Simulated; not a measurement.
Geometry relaxation, with input and output: TiSi

System: TiSi (F-43m, 2 atoms in the cell).
Method: DFT r2SCAN, scalar-relativistic, plane waves, PAW, no spin polarisation.

The structure was built on a prototype by a generator; it need not be a known phase.

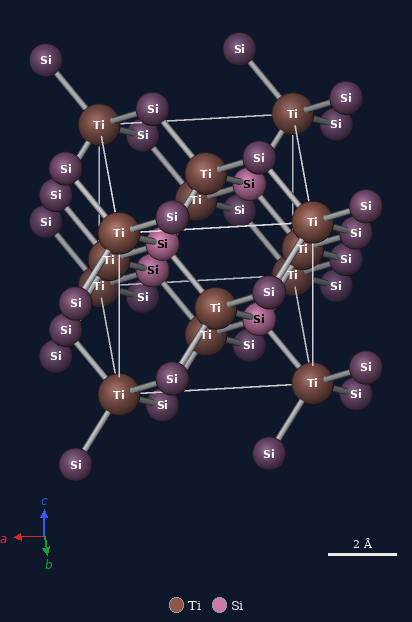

The starting structure (ball-and-stick view of the cell 4 times as large as that of the calculation, set on its symmetry axes, seen at an oblique angle; neighbours outside the cell are drawn fainter). An atom can appear more than once, as a periodic image. Near neighbours in the periodic cell (some may lie outside the picture): Ti has 4 Si at 2.51 Å; Si has 4 Ti at 2.51 Å.

### The input
```yaml
crystal:
  lattice:
    - [0.0, 2.8948783464, 2.8948783464]
    - [2.8948783464, 0.0, 2.8948783464]
    - [2.8948783464, 2.8948783464, 0.0]
  atoms:
    - { symbol: Ti, position: [0.0, 0.0, 0.0] }
    - { symbol: Si, position: [0.25, 0.25, 0.25] }
basis:
  ecutwfc: 500
kpoints:
  mp_grid: { grid: [10, 10, 10] }
hamiltonian:
  xc: r2scan
scf:
  occupations: { method: gaussian, width: 0.02 }
output:
  forces: true
  stress: true
  eigenvalues: true
  write_density: true
  write_potential: true
  elf: true
  volumetric_format: npy
relax:
  adjacent_minimum: "off"
  f_tol: 0.01
  max_steps: 80
  cell: { stress_tol: 0.05 }
```

Launch command:
```bash
dft run input.yaml --threads 1 --pin off --max-ram 2560MiB --backend cpu --events-out ev --progress --plain --runs-dir out
```

### What the program printed
```
Engine: dft, x86_64-unknown-linux-gnu
Pseudopotentials: kind: paw
Pseudopotential: Ti, paw, valence charge 12, recommended cutoff 500 eV (meta_gga), Ti.paw
Pseudopotential: Si, paw, valence charge 4, recommended cutoff 500 eV (meta_gga), Si.paw
Functional definition: r2SCAN
  parameter k0 = 0.174
  parameter k1 = 0.065
  parameter a1 = 4.9479
  exchange = r2scan_x(k0 = k0, k1 = k1, a1 = a1)
  correlation = r2scan_c
Crystal: 2 atoms, lattice volume = 48.520 Å³
Basis set: ecut = 500 eV, 1243 PW (Γ), exchange–correlation on 120×120×120 points (64 copies of the dense FFT grid, shifted against one another)
Bands: 12, of which v1, the nominal top of the filled ones, is band 8 counted from 1 (7 counted from 0)
Symmetry: 24 space group operations
Space group: F-43m (ITA 216), of the structure as read, at distance tolerance 3.6e-5 Å
k-points: 47 of 1000 (time reversal used)
Non-local potential: Ti, projectors of the file, l = 0: 3, l = 1: 2, l = 2: 3, l = 3: 1
Non-local potential: Si, projectors of the file, l = 0: 2, l = 1: 2, l = 2: 2
PAW form: soft (Blöchl's): semilocal exchange-correlation on the pseudo side does not see the compensation charge
PAW frozen core: Ti, regenerated for the run's functional (the file was generated under x = pbe(κ = 0.804, μ = 0.2195149727645171), c = pbe(β = 0.06672455060314922))
PAW frozen core: Si, regenerated for the run's functional (the file was generated under x = pbe(κ = 0.804, μ = 0.2195149727645171), c = pbe(β = 0.06672455060314922))
PAW one-centre angular grid: Ti, 590 points (default); XC on 160 Gauss nodes
PAW one-centre angular grid: Si, 302 points (default); XC on 160 Gauss nodes
Initial density: superposition of atomic densities (neutral atoms: chi_scale 0, normalization atom), corrected by the library's trained network
Initial wavefunctions: pseudopotential atomic-orbital guess
Functional: x = r2scan, c = r2scan; τ floored in thin density (d = 2e-4 eV/Å³)
SCF iter   1: F=—  HF=-3142.305454 eV  |F-HF|=—  |Δ(HF+E_count)|=         —  Δρ=1.99e-2  dr2=2.83e-1  dr2_τ=2.37e-2  ethr=1.77e-3  ⟨swp⟩=6.2  Hψ=3685  notcnv=0
preconditioner: auto → none  [insulator: Δε(μ)=0.428 eV  Ē_g=4.806 eV  σ=0.020 eV  W_gap=1.00  n_scr=14 (ndim 8)  ℏωp=15.1 eV  f_vac=0.000  D(μ)=0.00/eV (n_scr^D=0)  ε∞_Penn≈10.8]
SCF iter   2: F=—  HF=-3142.436831 eV  |F-HF|=—  |Δ(HF+E_count)|=   1.31e-1  Δρ=3.61e-2  dr2=9.30e-1  dr2_τ=3.95e-2  ethr=1.77e-3  ⟨swp⟩=3.4  Hψ=1532  notcnv=0  recentre
SCF iter   3: F=—  HF=-3142.300802 eV  |F-HF|=—  |Δ(HF+E_count)|=   1.36e-1  Δρ=5.14e-3  dr2=1.40e-2  dr2_τ=3.96e-4  ethr=1.77e-3  ⟨swp⟩=2.8  Hψ=1049  notcnv=0
SCF iter   4: F=—  HF=-3142.302518 eV  |F-HF|=—  |Δ(HF+E_count)|=   1.72e-3  Δρ=1.98e-3  dr2=2.98e-3  dr2_τ=8.31e-5  ethr=8.78e-5  ⟨swp⟩=2.9  Hψ=1287  notcnv=0
SCF iter   5: F=—  HF=-3142.302092 eV  |F-HF|=—  |Δ(HF+E_count)|=   4.26e-4  Δρ=4.18e-4  dr2=1.29e-4  dr2_τ=1.24e-6  ethr=1.86e-5  ⟨swp⟩=2.0  Hψ=831  notcnv=0
SCF iter   6: F=—  HF=-3142.302076 eV  |F-HF|=—  |Δ(HF+E_count)|=   1.58e-5  Δρ=3.91e-5  dr2=1.09e-6  dr2_τ=2.77e-8  ethr=8.03e-7  ⟨swp⟩=2.0  Hψ=654  notcnv=0
SCF iter   7: F=—  HF=-3142.302074 eV  |F-HF|=—  |Δ(HF+E_count)|=   1.72e-6  Δρ=7.17e-6  dr2=9.75e-9  dr2_τ=3.34e-9  ethr=6.25e-10  ⟨swp⟩=9.0  Hψ=3959  notcnv=0
SCF iter   8: F=-3142.302074 eV  HF=-3142.302074 eV  |F-HF|=6.03e-9  |Δ(HF+E_count)|=   7.24e-9  Δρ=3.19e-6  dr2=7.90e-9  dr2_τ=1.25e-10  ethr=6.09e-11  ⟨swp⟩=5.0  Hψ=2858  notcnv=0
SCF 1 converged in 8 iterations: F = -3142.302074 eV  dr2 = 7.90e-9
  greatest PAW one-centre occupation: 1.000 electrons in one spin orbital (limit 2), on the Ti atom at site 0 (counted from 0), in its partial waves of l = 1
relax step   1: F+E_penalty+E_count = -3142.30207435 eV  Δ(F+E_penalty+E_count) = +0.000e0 eV  max|allowed force component| = 1.203e-16 eV/Å  Δτ_max = 0.0000 Å  P = +0.137 GPa  Ω = 48.520 Å³  (8 SCF iters, dr2 threshold 1.00e-7 eV, accepted)
Crystal: 2 atoms, lattice volume = 48.619 Å³
Initial density: handed on by an earlier stage of this run
Initial wavefunctions: those handed on with the density
iter 1 solved again at ethr=1.13e-8 eV; its pass at ethr=3.10e-3 eV (dr2=1.80e-6 eV) is discarded
SCF iter   1: F=—  HF=-3142.302036 eV  |F-HF|=—  |Δ(HF+E_count)|=         —  Δρ=6.87e-5  dr2=2.29e-6  dr2_τ=2.99e-5  ethr=1.13e-8  ⟨swp⟩=2.0  Hψ=3950  notcnv=0
preconditioner: auto → none  [insulator: Δε(μ)=0.342 eV  Ē_g=4.615 eV  σ=0.020 eV  W_gap=1.00  n_scr=14 (ndim 8)  ℏωp=15.1 eV  f_vac=0.000  D(μ)=0.00/eV (n_scr^D=0)  ε∞_Penn≈11.7]
SCF iter   2: F=—  HF=-3142.302094 eV  |F-HF|=—  |Δ(HF+E_count)|=   5.76e-5  Δρ=6.12e-5  dr2=2.25e-6  dr2_τ=1.37e-7  ethr=1.13e-8  ⟨swp⟩=2.0  Hψ=940  notcnv=0
SCF iter   3: F=—  HF=-3142.302094 eV  |F-HF|=—  |Δ(HF+E_count)|=   4.65e-8  Δρ=4.79e-5  dr2=1.61e-6  dr2_τ=6.72e-8  ethr=1.13e-8  ⟨swp⟩=2.9  Hψ=930  notcnv=0
SCF iter   4: F=—  HF=-3142.302094 eV  |F-HF|=—  |Δ(HF+E_count)|=   1.00e-7  Δρ=9.74e-6  dr2=8.11e-8  dr2_τ=6.24e-9  ethr=1.01e-8  ⟨swp⟩=2.0  Hψ=751  notcnv=0
SCF iter   5: F=-3142.302094 eV  HF=-3142.302094 eV  |F-HF|=1.53e-9  |Δ(HF+E_count)|=   1.70e-8  Δρ=4.34e-6  dr2=7.06e-9  dr2_τ=5.59e-10  ethr=2.95e-10  ⟨swp⟩=7.0  Hψ=2614  notcnv=0
SCF 2 converged in 5 iterations: F = -3142.302094 eV  dr2 = 7.06e-9
relax step   2: F+E_penalty+E_count = -3142.30209359 eV  Δ(F+E_penalty+E_count) = -1.924e-5 eV  max|allowed force component| = 5.551e-17 eV/Å  Δτ_max = 0.0000 Å  P = +0.001 GPa  Ω = 48.619 Å³  energy of the carried Pulay correction = -2.362e-5 eV  (5 SCF iters, dr2 threshold 4.72e-8 eV, accepted)
Initial wavefunctions: pseudopotential atomic-orbital guess (no wavefunctions were taken with the density)
iter 1 solved again at ethr=6.65e-8 eV; its pass at ethr=3.10e-3 eV (dr2=1.06e-5 eV) is discarded
SCF iter   1: F=—  HF=-3142.302124 eV  |F-HF|=—  |Δ(HF+E_count)|=         —  Δρ=5.23e-6  dr2=6.50e-9  dr2_τ=9.05e-9  ethr=6.65e-8  ⟨swp⟩=3.0  Hψ=4948  notcnv=0
preconditioner: auto → none  [insulator: Δε(μ)=0.343 eV  Ē_g=4.616 eV  σ=0.020 eV  W_gap=1.00  n_scr=14 (ndim 8)  ℏωp=15.1 eV  f_vac=0.000  D(μ)=0.00/eV (n_scr^D=0)  ε∞_Penn≈11.6]
SCF iter   2: F=—  HF=-3142.302123 eV  |F-HF|=—  |Δ(HF+E_count)|=   1.19e-6  Δρ=3.95e-6  dr2=7.68e-9  dr2_τ=8.25e-10  ethr=4.06e-11  ⟨swp⟩=2.1  Hψ=940  notcnv=0
SCF iter   3: F=—  HF=-3142.302123 eV  |F-HF|=—  |Δ(HF+E_count)|=  7.53e-10  Δρ=2.87e-6  dr2=4.10e-9  dr2_τ=3.03e-10  ethr=4.06e-11  ⟨swp⟩=2.4  Hψ=793  notcnv=0
SCF iter   4: F=—  HF=-3142.302123 eV  |F-HF|=—  |Δ(HF+E_count)|=  4.79e-10  Δρ=1.08e-6  dr2=5.49e-10  dr2_τ=2.88e-11  ethr=2.56e-11  ⟨swp⟩=2.0  Hψ=631  notcnv=0
SCF iter   5: F=—  HF=-3142.302123 eV  |F-HF|=—  |Δ(HF+E_count)|=  1.66e-10  Δρ=2.15e-7  dr2=2.17e-11  dr2_τ=1.10e-12  ethr=3.43e-12  ⟨swp⟩=2.5  Hψ=735  notcnv=0
SCF iter   6: F=-3142.302123 eV  HF=-3142.302123 eV  |F-HF|=2.27e-12  |Δ(HF+E_count)|=  7.28e-12  Δρ=2.37e-8  dr2=1.87e-13  dr2_τ=5.88e-15  ethr=1.00e-12  ⟨swp⟩=5.0  Hψ=2061  notcnv=0
SCF 3 converged in 6 iterations: F = -3142.302123 eV  dr2 = 1.87e-13
relax step   3: F+E_penalty+E_count = -3142.30212275 eV  Δ(F+E_penalty+E_count) = -2.916e-5 eV  max|allowed force component| = 4.395e-17 eV/Å  Δτ_max = 0.0000 Å  P = +0.002 GPa  Ω = 48.619 Å³  stress off target by 1.51e-3 GPa  SCF on the basis re-selected at this cell (its energy is not comparable with the rows above)  (6 SCF iters)
```

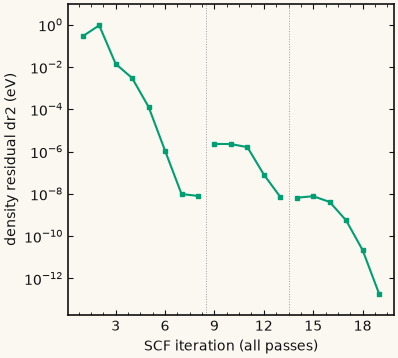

Convergence of the self-consistent field: density residual dr2 against the SCF iteration. The dotted lines part the SCF passes of the relaxation: geometry steps, rejected trials and re-solves on a re-selected basis. The passes take 8, 5 and 6 iterations.

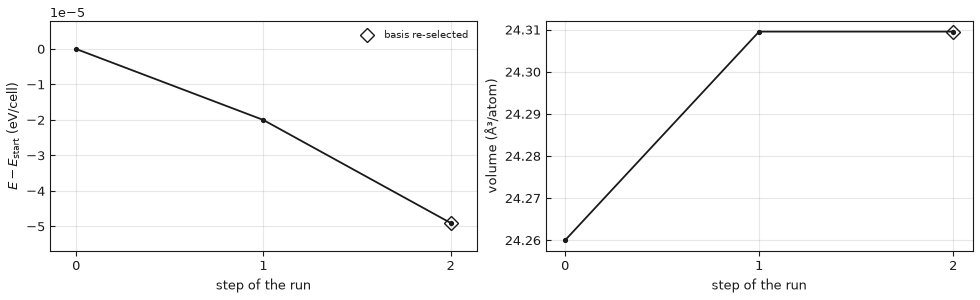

Progress of the relaxation, step by step (the first geometry is step 0 here and step 1 in the log). The atoms keep their places relative to the cell (all moves are under 0.005 Å). The volume changes by +0.2 %, with a = b = c 5.790 → 5.794 Å (+0.1 %). The space group stays F-43m (No. 216). After 1 geometry step the energy has fallen by next to nothing (0.0 meV per cell of the calculation). All forces vanish by symmetry, so only the cell relaxes. Pressure: 0.14 GPa at the start and 0.00 GPa at the end. A last SCF at the same geometry on a re-selected plane-wave basis shifts the energy by next to nothing (0.0 meV per cell of the calculation).

```
basis re-selected at this cell: Δ(F+E_penalty+E_count) = -2.916e-5 eV, ΔP = +0.000 GPa vs the last step (what re-selecting the basis moved, of the pressure what is left beyond the Pulay correction that the steps carried, after the strain that the cell walked since its last selection, with what the two solves' SCF thresholds leave and, on support functions, any second-order correction that the steps lacked; it is no measure of the basis error at this ecutwfc). This SCF's stress stands 1.51e-3 GPa from its target on what of the cell is left free (relax.cell.stress_tol is 5.00e-2 GPa) and its largest allowed force component is 4.39e-17 eV/Å (relax.f_tol is 1.00e-2 eV/Å): within both
SCF converged after 6 iterations
Free energy (F): -3142.302123 eV
Harris-Foulkes:  -3142.302123 eV  (|F-HF|=2.27e-12)
Internal energy: -3142.302123 eV  (E = F + TS)
E sigma→0 (E₀):  -3142.302123 eV
Fermi energy:    5.900566 eV
--- Per-component energies (eV) ---
  E_band       = -252.753831
  E_kinetic    = 309.649912
  E_local      = -1274.320097  (includes V_loc(G=0)·N_el)
  E_nonlocal   = 34.594085
  E_hartree    = 514.337096
  E_xc         = -142.649483
  E_vxc        = -179.736998  (∫ρ·V_xc dr)
  E_paw        = -1576.296517  (= ΣΔE_a)
  E_vpaw       = -182.526699  (= ΣTr[D̂ρ^β])
  E_aug_tail   = 0.000101  (compensation charges beyond the density's cutoff)
  E_vtau       = 10.911661  (kinetic-family band-sum trace: ∫τ·v_τ [+ j·A + Jᵃ·Aᵃ] dr)
  E_ewald      = -1007.287329
  E_core_change = -0.329890  (= ΣΔE_core)
  E_smearing   = -0.000000  (= −TS)
  E_closure    = 0.000000  (closes the sum)
  Σ components = -3142.302123   (vs F -3142.302123, Δ=0.00e0)
--- Forces (eV/Å), atoms counted from 1 ---
  atom   1  Ti    -0.00000000    -0.00000000     0.00000000
  atom   2  Si     0.00000000    -0.00000000    -0.00000000
  max |Σ_I F_I| component: 1.90e-16 eV/Å
--- Stress (GPa, compression-positive) ---
        0.001512      -0.000000      -0.000000
       -0.000000       0.001512      -0.000000
       -0.000000      -0.000000       0.001512
  P = ⅓ Tr σ = 0.0015 GPa (0.015 kbar)
--- Band table (eV; the first three rows and the last of 47) ---
  k-point 0: bands = ["-53.4313", "-28.6222", "-28.6222", "-28.6222", "-2.4232", "4.7877", "4.7877", "4.7877", "7.1788", "7.1788", "12.1661", "12.2578"]
  k-point 1: bands = ["-53.4312", "-28.6243", "-28.6226", "-28.6226", "-2.3128", "4.6516", "4.8278", "4.8278", "7.1525", "7.1525", "11.1884", "12.0187"]
  k-point 2: bands = ["-53.4308", "-28.6298", "-28.6234", "-28.6234", "-2.0001", "4.2972", "4.9257", "4.9257", "7.1169", "7.1169", "9.8059", "11.5131"]
  k-point 46: bands = ["-53.4296", "-28.6401", "-28.6343", "-28.6306", "-0.3586", "3.7891", "4.7076", "5.6260", "6.0722", "6.9889", "7.7659", "8.1774"]
--- Relaxed structure (2 steps of the walk, 2 accepted, 1 SCFs on fresh bases) ---
  F+E_penalty+E_count = -3142.30212275 eV   max|allowed force component| = 4.395e-17 eV/Å   (the final SCF, on the basis selected at the relaxed cell)
  cell:  # Å, volume = 48.6191 Å³
    - [-5.35014063454037e-34, 2.89684750310093, 2.89684750310093]
    - [2.89684750310093, 1.1974124277304638e-33, 2.89684750310093]
    - [2.89684750310093, 2.89684750310093, 1.8343339318424123e-33]
  atoms:
    - { symbol: Ti, position: [-4.435258213371385e-34, 3.6590880260313922e-34, 5.211428400711377e-34] }
    - { symbol: Si, position: [0.25, 0.25, 0.25] }
```

### Trajectory as extended XYZ (Å, eV, eV/Å), 3 frames, from step=1 to step=3
```
2
Lattice="0.0000 2.8949 2.8949 2.8949 0.0000 2.8949 2.8949 2.8949 0.0000" Properties=species:S:1:pos:R:3:forces:R:3 step=1 energy=-3142.30207 pressure_GPa=0.14
Ti    0.0000    0.0000    0.0000    0.0000   0.0000   0.0000
Si    1.4474    1.4474    1.4474    0.0000   0.0000   0.0000
2
Lattice="0.0000 2.8968 2.8968 2.8968 0.0000 2.8968 2.8968 2.8968 0.0000" Properties=species:S:1:pos:R:3:forces:R:3 step=2 energy=-3142.30209 pressure_GPa=0.00
Ti    0.0000    0.0000    0.0000    0.0000   0.0000   0.0000
Si    1.4484    1.4484    1.4484    0.0000   0.0000   0.0000
2
Lattice="0.0000 2.8968 2.8968 2.8968 0.0000 2.8968 2.8968 2.8968 0.0000" Properties=species:S:1:pos:R:3:forces:R:3 step=3 energy=-3142.30212 pressure_GPa=0.00
Ti    0.0000    0.0000    0.0000    0.0000   0.0000   0.0000
Si    1.4484    1.4484    1.4484    0.0000   0.0000   0.0000
```

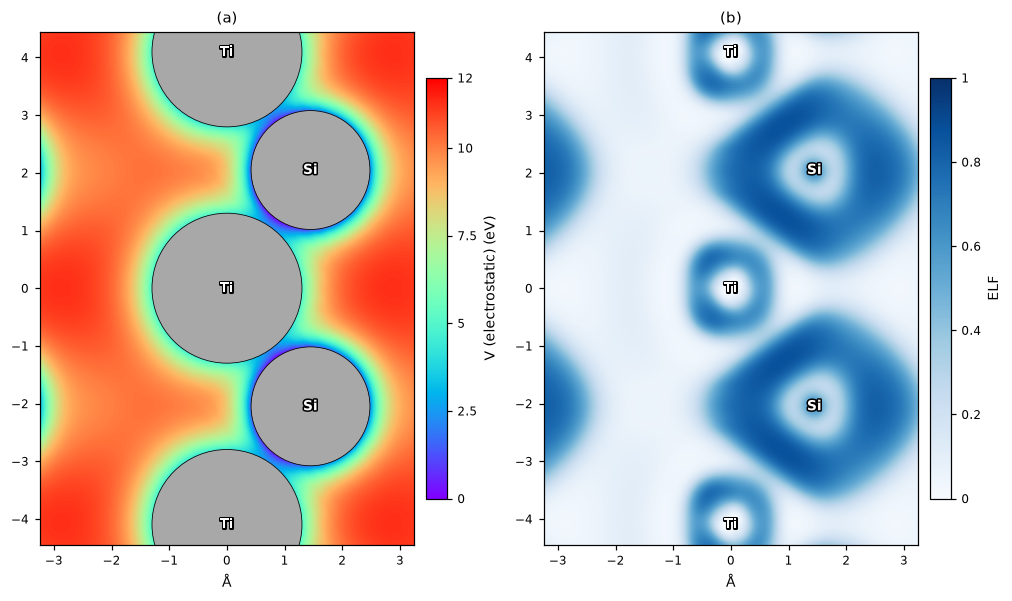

(a) electrostatic potential energy of an electron; (b) ELF on the (011) plane of the conventional cell. Grey discs, where drawn, cover atomic cores. Ti–Si (2.51 Å): the ELF is about 0.70 at the midpoint. The strong features right at Ti lie inside the PAW spheres (semicore, d or f shells) and say nothing about bonding. Outside the cores the potential energy rises away from the atoms and is highest about 2.5 Å from the nearest atoms; outside the discs it spans about 11 eV, and its zero is arbitrary. The fields are those of the smooth PAW valence density.

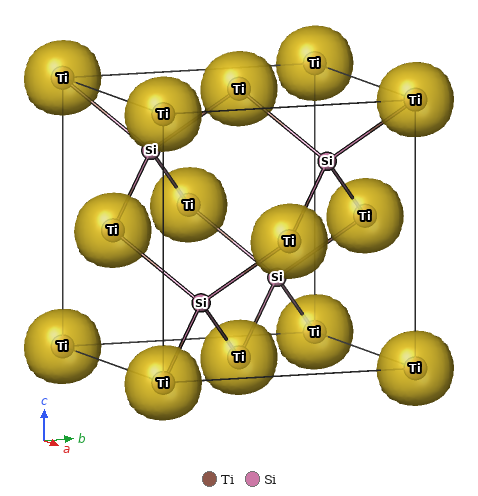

Isosurface of the valence pseudo-density at 1 e/Å³ (yellow), seen slightly off an axis. Sticks mark near contacts. The outline is the cell set on symmetry axes. At this value the density breaks into separate islands; it holds about 50 % of the electrons treated as valence (semicore included). It is pinched off along the Ti–Si (2.51 Å) contacts. On the grid the lowest density along these lines, outside the cores, is 0.42 e/Å³ (Ti–Si, 2.51 Å).

### Key numbers

```csv
quantity,value
outcome,converged
space group (tolerance 0.01 Å),F-43m (216)
electrons treated,16
free energy,−3142.3021 eV
Fermi energy,5.901 eV
gap on the k-point mesh,0.34 eV
pressure,0.00 GPa
final volume,48.62 Å³
largest force (length of the vector) at the end,under 0.001 eV/Å
final cell,"a = 4.097 Å, b = 4.097 Å, c = 4.097 Å, α = 60.00°, β = 60.00°, γ = 60.00°"
hardware,"1 thread of Intel Xeon (Granite Rapids), 32 GiB of memory available, shared host"
wall time,15 s
peak memory,0.55 GiB
```
